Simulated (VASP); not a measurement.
# Two runs on GaAs

System: GaAs (F-43m, 2 atoms in the cell).
Method of the first run: Kohn-Sham DFT of a periodic cell, LDA, spin-orbit coupling, VASP PAW LDA potentials, recommended (VASP 6.6.1).

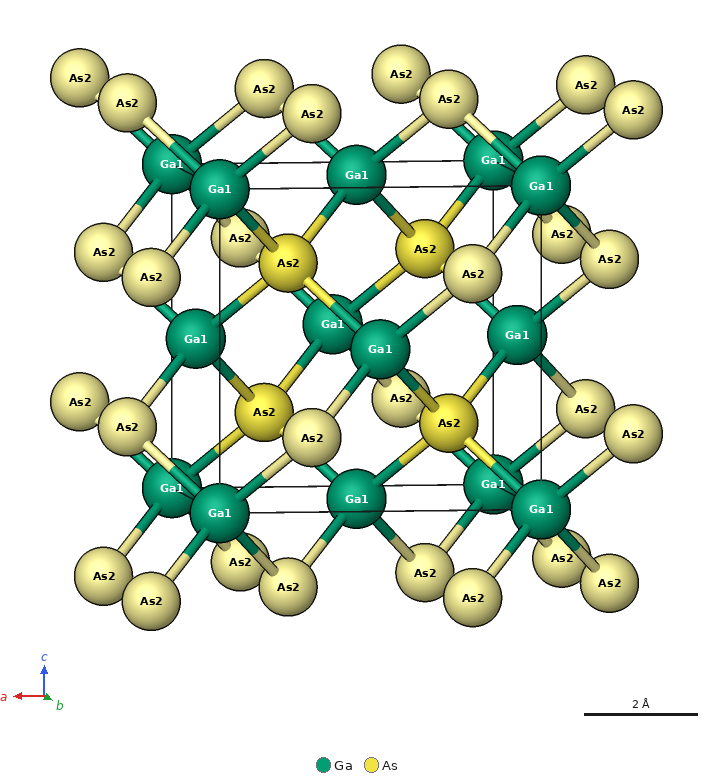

**Figure 1.** The input geometry (ball-and-stick view of the cell 4 times as large as that of the calculation, set on its symmetry axes, seen at an oblique angle; neighbours outside the cell are drawn fainter; atoms are numbered from 1 in the order of the input). Near neighbours in the crystal (not all of them lie inside the picture): Ga has 4 As at 2.50 Å; As has 4 Ga at 2.50 Å.

### INCAR, the first run
```
ALGO     = Fast           # electronic algorithm
EDIFF    = 1E-7           # SCF threshold, eV
ENCUT    = 520            # plane-wave cutoff, eV
GGA      = CA             # functional
GGA_COMPAT= False        
ISIF     = 2              # what is computed and relaxed
ISMEAR   = 0              # smearing method
LASPH    = True           # aspherical terms in the spheres
LCHARG   = True           # write CHGCAR
LORBIT   = 11             # projections on sites
LREAL    = False          # projectors in reciprocal space
LSORBIT  = True           # spin-orbit coupling
LVHAR    = True         
LWAVE    = False          # write WAVECAR
MAGMOM   = 0 0 0 0 0 0    # initial moments
NBANDS   = 30             # bands
NELM     = 80             # most SCF steps
PREC     = Accurate       # precision mode
SIGMA    = 0.02           # smearing width, eV
```

### KPOINTS, the first run
```
k-points
0
Gamma
  8 8 8
```

### POSCAR, the first run
```
GaAs
1.0
    0.0000000000      2.8909699827      2.8909699827
    2.8909699827      0.0000000000      2.8909699827
    2.8909699827      2.8909699827      0.0000000000
Ga As
1 1
Direct
    0.0000000000      0.0000000000      0.0000000000
    0.2500000000      0.2500000000      0.2500000000
```

Command:
```bash
cat potpaw_LDA.64/Ga_d/POTCAR potpaw_LDA.64/As/POTCAR > POTCAR
mpirun -np 1 vasp_ncl > vasp.out
```

Hardware: 1 thread of Intel Xeon (Sapphire Rapids), 256 GiB of memory available, shared host.

### OSZICAR and lines of OUTCAR (the first run)
```
N       E                     dE             d eps       ncg     rms          rms(c)
DAV:   1     0.129081456402E+03    0.12908E+03   -0.83244E+03  2858   0.163E+03
DAV:   2     0.797126948187E+01   -0.12111E+03   -0.11426E+03  2752   0.439E+02
DAV:   3    -0.916174173248E+01   -0.17133E+02   -0.16896E+02  3076   0.116E+02
DAV:   4    -0.977344957344E+01   -0.61171E+00   -0.61051E+00  3116   0.238E+01
DAV:   5    -0.978433573954E+01   -0.10886E-01   -0.10885E-01  2966   0.313E+00    0.277E+00
RMM:   6    -0.961714161288E+01    0.16719E+00   -0.15915E-01  3852   0.376E+00    0.160E+00
RMM:   7    -0.958316619639E+01    0.33975E-01   -0.63297E-02  3609   0.138E+00    0.558E-01
RMM:   8    -0.957990932847E+01    0.32569E-02   -0.10888E-02  3857   0.102E+00    0.901E-02
RMM:   9    -0.957991716738E+01   -0.78389E-05   -0.15741E-03  4056   0.389E-01    0.697E-02
RMM:  10    -0.957995429643E+01   -0.37129E-04   -0.30593E-04  4352   0.162E-01    0.504E-02
RMM:  11    -0.957996672456E+01   -0.12428E-04   -0.28070E-05  3824   0.531E-02    0.143E-02
RMM:  12    -0.957996548213E+01    0.12424E-05   -0.83076E-06  4063   0.245E-02    0.343E-03
RMM:  13    -0.957996557354E+01   -0.91408E-07   -0.12299E-06  4126   0.975E-03    0.917E-04
RMM:  14    -0.957996555948E+01    0.14057E-07   -0.27186E-07  3439   0.523E-03
   1 F= -.95799656E+01 E0= -.95799435E+01  d E =-.440773E-04  mag=    -0.0000     0.0000     0.0000
[... from OUTCAR:]
  free energy    TOTEN  =        -9.57996556 eV
  energy without entropy =       -9.57992148  energy(sigma->0) =       -9.57994352
 E-fermi :   3.2933     XC(G=0):  -9.6186     alpha+bet : -9.1351
  free  energy   TOTEN  =        -9.5799655595 eV
  energy  without entropy=       -9.5799214822  energy(sigma->0) =       -9.57994352
```

For the second run the input was changed thus:
```diff
-GGA      = CA             # functional
+GGA      = PE             # functional
```

Predict how the results change.

The total energies belong to different methods, so their difference says nothing on which is more stable or more accurate. The pressure goes from −5.34 to −0.88 GPa. The functional changes from LDA to PBE. Along LDA, PBEsol, PBE and RPBE the binding weakens and the preferred volume grows, so the same cell is under more pressure with the later ones. The SCF takes 15 iterations against 14.

### OSZICAR and lines of OUTCAR (the second run)
```
N       E                     dE             d eps       ncg     rms          rms(c)
DAV:   1     0.129793133601E+03    0.12979E+03   -0.83173E+03  2850   0.164E+03
DAV:   2     0.904497013012E+01   -0.12075E+03   -0.11382E+03  2740   0.439E+02
DAV:   3    -0.783458964916E+01   -0.16880E+02   -0.16646E+02  3068   0.115E+02
DAV:   4    -0.842421059894E+01   -0.58962E+00   -0.58853E+00  3126   0.234E+01
DAV:   5    -0.843437379640E+01   -0.10163E-01   -0.10162E-01  2904   0.304E+00    0.271E+00
RMM:   6    -0.830131606769E+01    0.13306E+00   -0.16049E-01  3900   0.368E+00    0.159E+00
RMM:   7    -0.828590987694E+01    0.15406E-01   -0.65536E-02  3621   0.138E+00    0.589E-01
RMM:   8    -0.828648240054E+01   -0.57252E-03   -0.11654E-02  3878   0.110E+00    0.985E-02
RMM:   9    -0.828684986290E+01   -0.36746E-03   -0.22686E-03  3844   0.463E-01    0.711E-02
RMM:  10    -0.828695265262E+01   -0.10279E-03   -0.43497E-04  4250   0.198E-01    0.462E-02
RMM:  11    -0.828703009797E+01   -0.77445E-04   -0.12512E-04  3381   0.902E-02    0.195E-02
RMM:  12    -0.828702809282E+01    0.20051E-05   -0.22393E-05  4211   0.441E-02    0.202E-03
RMM:  13    -0.828702883171E+01   -0.73889E-06   -0.50946E-06  3902   0.178E-02    0.205E-03
RMM:  14    -0.828702886829E+01   -0.36574E-07   -0.10296E-06  3897   0.105E-02    0.512E-04
RMM:  15    -0.828702890979E+01   -0.41505E-07   -0.20088E-07  3076   0.429E-03
   1 F= -.82870289E+01 E0= -.82870069E+01  d E =-.440773E-04  mag=    -0.0000    -0.0000     0.0000
[... from OUTCAR:]
  free energy    TOTEN  =        -8.28702891 eV
  energy without entropy =       -8.28698483  energy(sigma->0) =       -8.28700687
 E-fermi :   3.4295     XC(G=0):  -9.2877     alpha+bet : -9.1033
  free  energy   TOTEN  =        -8.2870289098 eV
  energy  without entropy=       -8.2869848325  energy(sigma->0) =       -8.28700687
```

### The two runs side by side

```tsv
quantity	the first run	the second run
outcome	converged	converged
free energy per atom (eV)	−4.7900	−4.1435
gap on the mesh (eV)	0.00	0.00
pressure (GPa)	−5.34	−0.88
largest force (eV/Å)	0.000	0.000
SCF iterations	14	15
irreducible k-points	43	43
net moment of the cell (μB)	0.00	0.00
plane waves at Γ	2632	2632
```

For the first run: The cell is under a tension of 5.3 GPa at this level, so it is not at its volume of zero pressure.

Wall times with 2 atoms in the input: LDA single point with spin-orbit coupling, 2.5 min; PBE single point with spin-orbit coupling, 2.8 min. They ran on one MPI rank of Intel Xeon Platinum 8488C (Sapphire Rapids). This isn't a like-for-like benchmark. The machines were shared with other jobs, which can slow a run.
